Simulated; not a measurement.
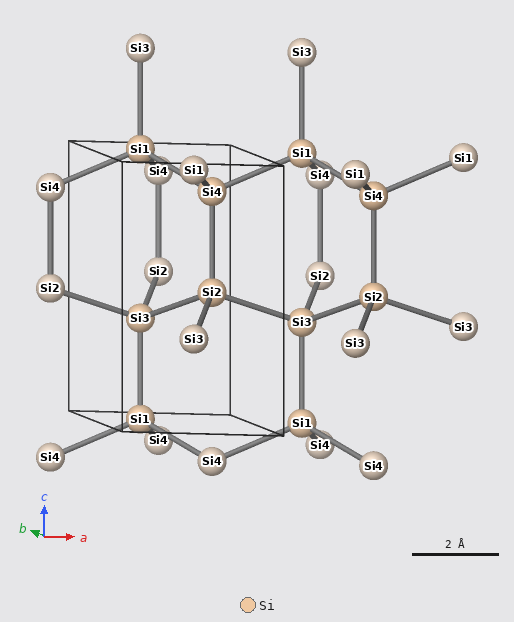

The input geometry (ball-and-stick view of the cell of the calculation, repeated 2 × 1 × 1, seen slightly off an axis; neighbours outside the cell are drawn fainter; atoms are numbered from 1 in the order of the input). Near neighbours in the crystal (not all of them lie inside the picture): Si has 4 Si at 2.35 to 2.37 Å.

# Run report: Si, single-point calculation

The run: single-point calculation of Si (P6₃/mmc, 4 atoms in the cell). Method and program: DFT, PBEsol, plane waves, PAW, no spin polarisation.

The structure was built on a prototype by a generator. The geometry comes from this level: r2SCAN. It belongs to a series of runs on one base structure; here: basis.ecutwfc = 750. Figures and captions count atoms from 1; the log counts them from 0 in places.

## Log
```
scf.n_extra_bands = 5 over 8 filled bands (N_el = 16.0): the run solves 13 bands
Engine: dft, aarch64-unknown-linux-gnu
Pseudopotentials: kind: paw
Pseudopotential: Si, paw, valence charge 4, recommended cutoff 420 eV (normal), Si.paw
Functional definition: PBEsol
  exchange = pbesol_x
  correlation = pbesol_c
Crystal: 4 atoms, lattice volume = 80.646 Å³
Basis set: ecut = 750 eV, 3803 PW (Γ), exchange–correlation on 72×72×120 points (8 copies of the dense FFT grid, shifted against one another)
Bands: 13, of which v1, the nominal top of the filled ones, is band 8 counted from 1 (7 counted from 0)
Symmetry: 24 space group operations
Space group: P63/mmc (ITA 194), of the structure as read, at distance tolerance 4.3e-5 Å
k-points: 21 of 144
Non-local potential: Si, projectors of the file, l = 0: 2, l = 1: 2, l = 2: 2
PAW form: soft (Blöchl's): semilocal exchange-correlation on the pseudo side does not see the compensation charge
PAW frozen core: Si, regenerated for the run's functional, and the local potential with it (the file was generated under x = pbe(κ = 0.804, μ = 0.2195149727645171), c = pbe(β = 0.06672455060314922))
PAW one-centre angular grid: Si, 110 points (default); XC on 64 Gauss nodes
Initial density: superposition of atomic densities (neutral atoms: chi_scale 0, normalization atom), corrected by the library's trained network
Initial wavefunctions: pseudopotential atomic-orbital guess
Functional: x = pbesol(κ = 0.804, μ = 0.12345679012345678), c = pbesol(β = 0.046)
SCF iter   1: F=—  HF=-2485.905440 eV  |F-HF|=—  |Δ(HF+E_count)|=         —  Δρ=2.53e-3  dr2=5.91e-3  ethr=1.77e-3  ⟨swp⟩=4.4  Hψ=1556  notcnv=0  defer=54
preconditioner: auto → none  [insulator: Δε(μ)=0.290 eV  Ē_g=8.160 eV  n_scr=10 (ndim 8)  ℏωp=16.5 eV  f_vac=0.000  ε∞_Penn≈5.1]
SCF iter   2: F=—  HF=-2485.904733 eV  |F-HF|=—  |Δ(HF+E_count)|=   7.07e-4  Δρ=9.82e-4  dr2=6.98e-4  ethr=3.69e-5  ⟨swp⟩=2.5  Hψ=628  notcnv=0  defer=60
SCF iter   3: F=—  HF=-2485.904766 eV  |F-HF|=—  |Δ(HF+E_count)|=   3.23e-5  Δρ=1.62e-4  dr2=1.10e-5  ethr=4.36e-6  ⟨swp⟩=3.0  Hψ=463  notcnv=0  defer=60
SCF iter   4: F=—  HF=-2485.904769 eV  |F-HF|=—  |Δ(HF+E_count)|=   2.75e-6  Δρ=1.21e-5  dr2=8.21e-8  ethr=6.88e-8  ⟨swp⟩=2.7  Hψ=408  notcnv=0  defer=39
iter 5 did not close the SCF: its close was put off for the readings that it lacked (scf_convergence_deferred on its scf_iter line)
SCF iter   5: F=-2485.904769 eV  HF=-2485.904769 eV  |F-HF|=2.39e-9  |Δ(HF+E_count)|=   4.06e-8  Δρ=2.82e-6  dr2=3.49e-9  ethr=5.13e-10  ⟨swp⟩=2.6  Hψ=435  notcnv=0  defer=39
SCF iter   6: F=-2485.904769 eV  HF=-2485.904769 eV  |F-HF|=6.32e-11  |Δ(HF+E_count)|=   2.75e-9  Δρ=4.17e-7  dr2=1.33e-10  ethr=2.18e-11  ⟨swp⟩=7.0  Hψ=1644  notcnv=0
SCF 1 converged in 6 iterations: F = -2485.904769 eV  dr2 = 1.33e-10
  greatest PAW one-centre occupation: 0.635 electrons in one spin orbital (limit 2), on the Si atom at site 3 (counted from 0), in its partial waves of l = 0
```

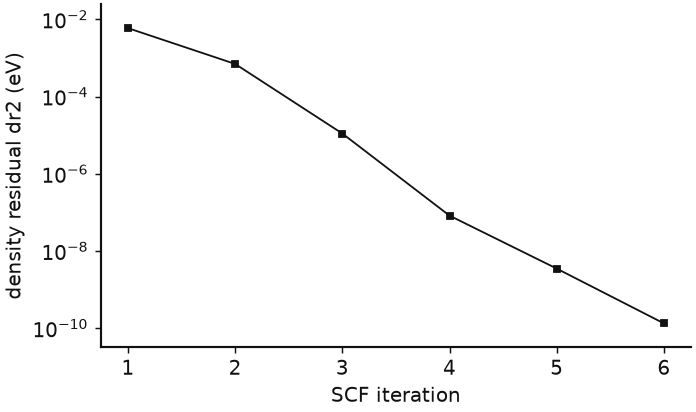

Convergence of the self-consistent field: density residual dr2 against the SCF iteration. The residual falls at every step.

```
SCF converged after 6 iterations
Free energy (F): -2485.904769 eV
Harris-Foulkes:  -2485.904769 eV  (|F-HF|=6.32e-11)
Internal energy: -2485.904769 eV  (E = F + TS)
E sigma→0 (E₀):  -2485.904769 eV
Fermi energy:    6.371515 eV
--- Per-component energies (eV) ---
  E_band       = 16.773108
  E_kinetic    = 160.813723
  E_local      = -111.240795  (includes V_loc(G=0)·N_el)
  E_nonlocal   = 103.977346
  E_hartree    = 30.062213
  E_xc         = -218.489353
  E_vxc        = -187.041726  (∫ρ·V_xc dr)
  E_paw        = -1995.762573  (= ΣΔE_a)
  E_vpaw       = -9.859954  (= ΣTr[D̂ρ^β])
  E_aug_tail   = 0.000003  (compensation charges beyond the density's cutoff)
  E_ewald      = -455.391575
  E_core_change = 0.126243  (= ΣΔE_core)
  E_smearing   = -0.000000  (= −TS)
  E_closure    = 0.000000  (closes the sum)
  Σ components = -2485.904769   (vs F -2485.904769, Δ=0.00e0)
--- Forces (eV/Å), atoms counted from 1 ---
  atom   1  Si    -0.00000000    -0.00000000    -0.01446628
  atom   2  Si     0.00000000     0.00000000    -0.01446628
  atom   3  Si    -0.00000000    -0.00000000     0.01446628
  atom   4  Si    -0.00000000     0.00000000     0.01446628
  max |Σ_I F_I| component: 1.11e-16 eV/Å
--- Stress (GPa, compression-positive) ---
       -0.412829      -0.000000       0.000000
        0.000000      -0.412829       0.000000
        0.000000       0.000000      -0.809591
  P = ⅓ Tr σ = -0.5451 GPa (-5.451 kbar)
--- Band table (eV; the first three rows and the last of 21) ---
  k-point 0: bands = ["-5.8423", "-3.5536", "-0.8847", "4.8509", "4.8509", "6.0091", "6.3715", "6.3715", "7.3270", "8.3244", "8.3244", "8.6376", "9.8159"]
  k-point 1: bands = ["-5.6410", "-4.1760", "0.1166", "4.4043", "5.0063", "5.0063", "6.0303", "6.0303", "7.5299", "8.6359", "8.6359", "8.8503", "10.0690"]
  k-point 2: bands = ["-5.0542", "-5.0542", "2.1049", "2.1049", "5.4426", "5.4426", "5.4426", "5.4426", "8.1061", "8.1061", "9.2988", "9.2988", "9.2988"]
  k-point 20: bands = ["-2.3843", "-2.3843", "-1.0638", "-1.0638", "1.8389", "1.8389", "4.3628", "4.3628", "7.8428", "7.8428", "9.8608", "9.8608", "12.3346"]
```

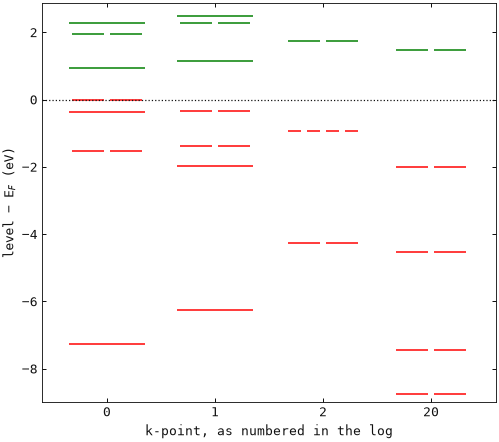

Kohn–Sham levels near the Fermi level (dotted) at the few k-points that the log prints; levels within 0.02 eV of each other stand side by side. Among these points the highest filled and lowest empty levels are 0.96 eV apart; the gap on the full mesh, 0.31 eV, has an edge at a point that isn't printed.

The run was set up as follows.

## The input
```yaml
crystal:
  lattice:
    - [3.8321295414, 0.0, 0.0]
    - [-1.9160647707, 3.3187215334, 0.0]
    - [0.0, 0.0, 6.3412168871]
  atoms:
    - { symbol: Si, position: [0.3333333333, 0.6666666667, 0.0005609413] }
    - { symbol: Si, position: [0.6666666667, 0.3333333333, 0.5005609413] }
    - { symbol: Si, position: [0.3333333333, 0.6666666667, 0.3744390587] }
    - { symbol: Si, position: [0.6666666667, 0.3333333333, 0.8744390587] }
kpoints:
  mp_grid: { grid: [6, 6, 4] }
hamiltonian:
  xc: pbesol
scf:
  occupations: { method: fixed }
  n_extra_bands: 5
output:
  forces: true
  stress: true
  eigenvalues: true
basis:
  ecutwfc: 750
```

Launch command:
```bash
dft run input.yaml --threads 4 --pin off --max-ram 3686MiB --backend cpu --events-out ev --progress --plain --runs-dir out
```

## Results in brief

```csv
quantity,value
outcome,converged
space group (tolerance 0.01 Å),P6₃/mmc (194)
electrons treated,16
free energy,−2485.9048 eV
Fermi energy,6.372 eV
gap on the k-point mesh,0.31 eV
pressure,−0.55 GPa
largest force (length of the vector),0.014 eV/Å
hardware,"4 threads of Arm Neoverse N1, 98 GiB of memory available, shared host"
wall time,2.5 s (CPU time 8.1 s)
peak memory,0.43 GiB
```

## Notes

Settings noted for this run: basis.ecutwfc = 750.
